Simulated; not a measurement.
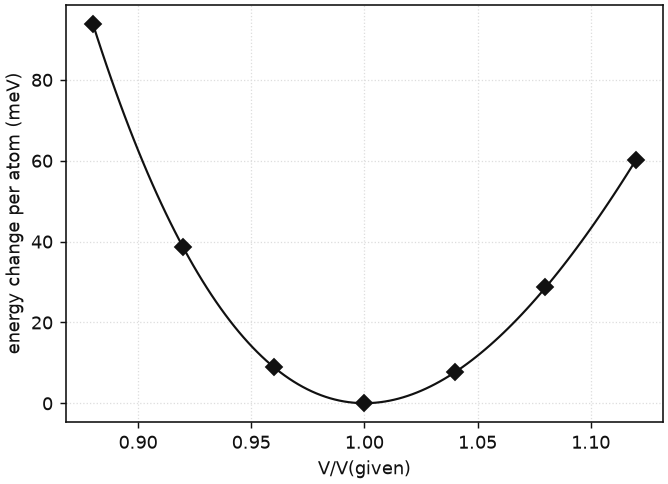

The figure shows the energy change per atom against V/V(given).

Calculation: plane-wave DFT, scalar-relativistic PAW made under PBE with cores redone for the functional, no dispersion; the given relaxed cell is scaled uniformly, energy at zero smearing counts from the unscaled cell, pressure at the given Fermi-Dirac smearing is positive in compression. Level: BLYP, no spin polarisation.

### For which of these solids was it computed?
A. Si, Fd-3m (No. 227), 21.2 Å³/atom
B. I, Cmce (No. 64), 80.9 Å³/atom
C. Mg, Fd-3m (No. 227), 45.4 Å³/atom

A, Si: energy change per atom from 0.00 meV to 93.92 meV, V0 21.17 Å³/atom, B0 78 GPa. The others give: I, energy change per atom from 0.00 meV to 47.39 meV, V0 80.99 Å³/atom, B0 9.81 GPa; Mg, energy change per atom from 0.00 meV to 15.93 meV, V0 45.17 Å³/atom, B0 6.58 GPa.

For I, limits of the calculation: bonds stretch with the cell, so the curve is stiffer than the relaxed crystal; no dispersion: the cell expands far past the measured one.

Cost: 21 timed runs behind this (BLYP equation of state; inputs of 2 to 4 atoms) took 0.26 to 4 s of wall time each (median 1.3 s), on 2 to 4 threads (processor not recorded). The program was a development build.
